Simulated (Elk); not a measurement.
## Energy of CuO along an even scaling of the cell

System: CuO (P-6m2, 2 atoms in the cell).
Method: Kohn-Sham DFT of a periodic cell, PBE, APW+lo converged, no spin polarisation (Elk 11.2.3 (patched build)).

The 6 runs differ only in the geometry, by an even scaling of the cell at fixed fractional positions. The structure was built on a prototype by a generator; it need not be a known phase.

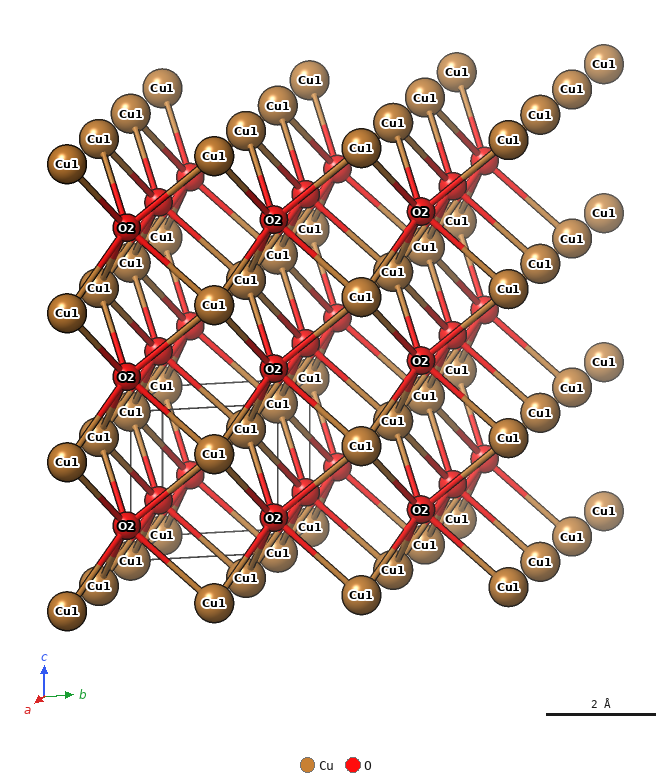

Figure 1. The structure of run 4 (ball-and-stick view of the cell of the calculation, repeated 3 × 3 × 3, seen slightly off an axis; atoms are numbered from 1 in the order of the input).

### Input of run 4
```
tasks
  0

xctype
  20

rgkmax
  10.0

gmaxvr
  20.0

lmaxapw
  10

lmaxo
  8

nrmtscf
  1.5

nxlo
  2

lorbcnd
  .true.

nempty
  8

epspot
  1e-06

epsengy
  1e-05

maxscl
  120

stype
  3

swidth
  0.001837466

tforce
  .true.

sppath
  './'

avec
  5.39537457127 0.00000000000 0.00000000000
  -2.69768727618 4.67253144420 0.00000000000
  0.00000000000 0.00000000000 5.26561826471

atoms
  2
  'Cu.in'
  1
  0.0000000000 0.0000000000 0.0000000000   0.000 0.000 0.000
  'O.in'
  1
  0.6666666667 0.3333333333 0.5000000000   0.000 0.000 0.000

ngridk
  11 11 10
```

Command:
```bash
OMP_NUM_THREADS=4 elk
```

Run 5 differs from it as follows:
```diff
-  5.39537457127 0.00000000000 0.00000000000
-  -2.69768727618 4.67253144420 0.00000000000
-  0.00000000000 0.00000000000 5.26561826471
+  5.43041045285 0.00000000000 0.00000000000
+  -2.71520521688 4.70287340767 0.00000000000
+  0.00000000000 0.00000000000 5.29981154917
```

### Results, with one run withheld

| run | volume per atom (Å³) | free energy per atom, from the lowest run given (meV) |
| --- | --- | --- |
| 1 | 9.064 | 16.83 |
| 2 | 9.257 | 5.88 |
| 3 | 9.450 | 0.00 |
| 4 | 9.836 | 1.29 |
| 5 | 10.028 | ? |
| 6 | 10.221 | 16.95 |

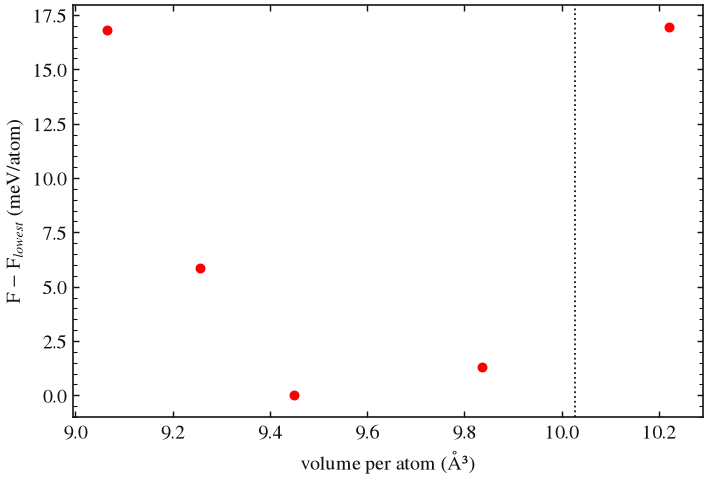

Figure 2. Free energy per atom of the runs given; the dotted line marks run 5.

Fit the runs given and predict run 5.

A cubic polynomial in V^(−2/3) (the Birch–Murnaghan form), fitted to the 5 runs given, misses them by under 0.01 meV per atom. With x = V^(−2/3) − 0.22215 Å⁻², it reads F = −1.246 + 420.1 x + 2.3486e+05 x² + 3.6038e+05 x³ (meV per atom). At run 5 it gives 7.50 meV per atom, and the run itself gives 7.53. The fit has its minimum at 9.609 Å³ per atom, where V d²F/dV² gives 170 GPa. Cell shape and fractional positions are held, so this is the stiffness under even scaling; the relaxed bulk modulus wasn't computed.

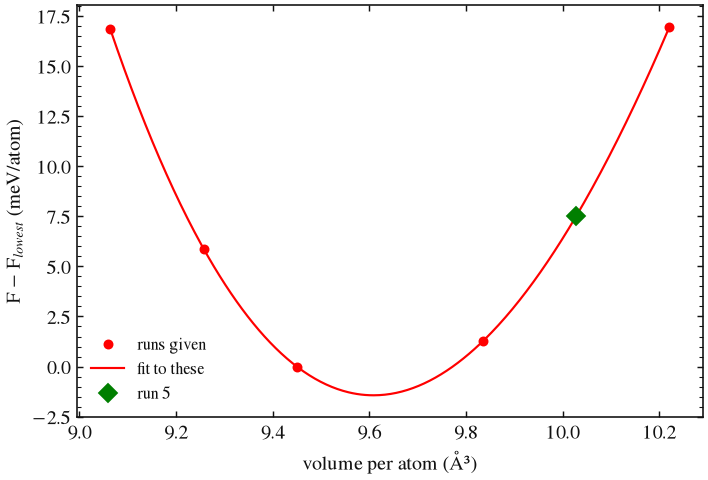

Figure 3. The fit and the withheld run.

### End of the output (run 5)
```
[...]
 core                        :    14.00000000
 valence                     :    23.00000000
 interstitial                :    2.372848930
 muffin-tins (core leakage)
  species : 1 (Cu)
   atom 1                    :    27.53783975     (  0.5906785281E-03)
  species : 2 (O)
   atom 1                    :    7.089311323     ( -0.8461326320E-06)
 total in muffin-tins        :    34.62715107
 total calculated charge     :    36.99915947
 total charge                :    37.00000000
 error                       :   0.8405257050E-03

┌──────────────────────────────┐
│ Self-consistent loop stopped │
└──────────────────────────────┘

Warning : core states of species 1 leak from the muffin-tin :   0.5906785281E-03

Wrote STATE.OUT

Warning : forces can be off the total's slope at a low rgkmax or by a GGA

Forces :
 species :    1 (Cu)
  atom :    1
   Hellmann-Feynman          :    -0.00000000    0.00000000    0.00000000
   IBS                       :     0.00000000   -0.00000000    0.00000000
   total force               :     0.00000000   -0.00000000    0.00000000
   total magnitude           :     0.00000000
 species :    2 (O)
  atom :    1
   Hellmann-Feynman          :     0.00000000    0.00000000    0.00000000
   IBS                       :    -0.00000000    0.00000000    0.00000000
   total force               :    -0.00000000    0.00000000    0.00000000
   total magnitude           :     0.00000000
```

Warnings of the run: core states of species 1 leak from the muffin-tin; forces can be off the total's slope: 2 to 8 per cent in diamond at rgkmax 7 and under, 4e-4 Ha/bohr in iron by PBE: check them with a larger rgkmax. The run has no spin polarisation, so a magnetic state may lie lower.

Run times: 6 timed runs behind this (PBE equation of state; inputs of 2 atoms) took 73 to 80 s of wall time each (median 77 s), on 4 threads of Intel Xeon 6975P-C (Granite Rapids). The hosts were shared with other jobs.
